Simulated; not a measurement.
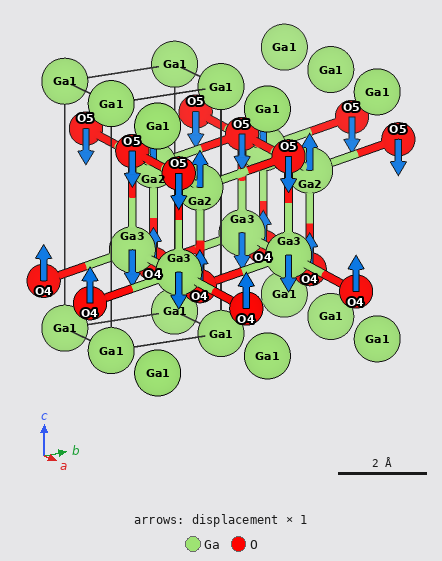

A relaxation of crystalline Ga₃O₂ (built on the A-type sesquioxide_164 type) (coarse preliminary run). The starting structure is drawn; blue arrows show the displacements (the part carried along by the change of the cell is left out), at their true length.

A ball-and-stick model of the cell of the calculation, repeated 2 × 2 × 1 with one cell outlined, seen slightly off an axis.

Case: anti-A-type sesquioxide type (P-3m1, No. 164).

Level of theory: DFT PBE, scalar-relativistic, plane waves, PAW.

Input file:
```yaml
crystal:
  lattice:
    - [3.6646430208, 0.0, 0.0]
    - [-1.8323215104, 3.1736739518, 0.0]
    - [0.0, 0.0, 5.7015892683]
  atoms:
    - { symbol: Ga, position: [0.0, 0.0, 0.0] }
    - { symbol: Ga, position: [0.3333333333, 0.6666666667, 0.645] }
    - { symbol: Ga, position: [0.6666666667, 0.3333333333, 0.355] }
    - { symbol: O, position: [0.3333333333, 0.6666666667, 0.245] }
    - { symbol: O, position: [0.6666666667, 0.3333333333, 0.755] }
basis:
  ecutwfc: 420
kpoints:
  mp_grid: { grid: [6, 6, 4] }
hamiltonian:
  xc: pbe
scf:
  occupations: { method: gaussian, width: 0.1 }
  lower_state_search: "off"
output:
  forces: true
  stress: true
  eigenvalues: true
relax:
  adjacent_minimum: "off"
  f_tol: 0.04
  max_steps: 70
  cell: { stress_tol: 0.4 }
```

Run as
```bash
dft run input.yaml --threads 1 --pin off --max-ram 2560MiB --backend cpu --events-out ev --progress --plain --runs-dir out
```

What did the optimiser do to the structure, and how much energy did it gain?

The energy falls by 795 meV per atom in 21 accepted moves (27 points after the start). Largest force component: 1.1 eV/Å at the start, 0.023 eV/Å at the end. Pressure: 14.24 GPa at the start and 0.16 GPa at the end. The line search rejected the trial steps at points 8, 16 of the run, counted from 0. The SCF was repeated 4 times at an unchanged geometry on a basis and grid sized afresh for the cell, which shifted the energy by 28.8 meV per atom at most. The largest moves relative to the cell, 0.87 Å, are those of Ga2 and Ga3. Ga2 goes along +c. By element the largest moves are Ga 0.87 Å, O 0.86 Å. The drawn cell changes as follows: a = b 3.665 → 3.080 Å (−15.9 %), c 5.702 → 8.923 Å (+56.5 %); the volume changes by +10.6 %. Near-neighbour distances that change, for instance: Ga2–O4 2.281 → 3.584 Å, Ga2–O5 2.207 → 1.931 Å. Near contacts open: Ga2–O4 (2.28 → 3.58 Å), Ga3–O5 (2.28 → 3.58 Å). Among the angles between lasting bonds that change: O4–Ga3–O4 112.3° → 105.8°, Ga3–O4–Ga3 112.3° → 105.8°. The space group stays P-3m1 (No. 164).

The PBE cell relaxation behind this (5 atoms in its input) took 1.7 min of wall time on one thread of Arm Neoverse V1, with a peak memory of 0.36 GiB. The host was shared, so the time is rough. The program was a development build.
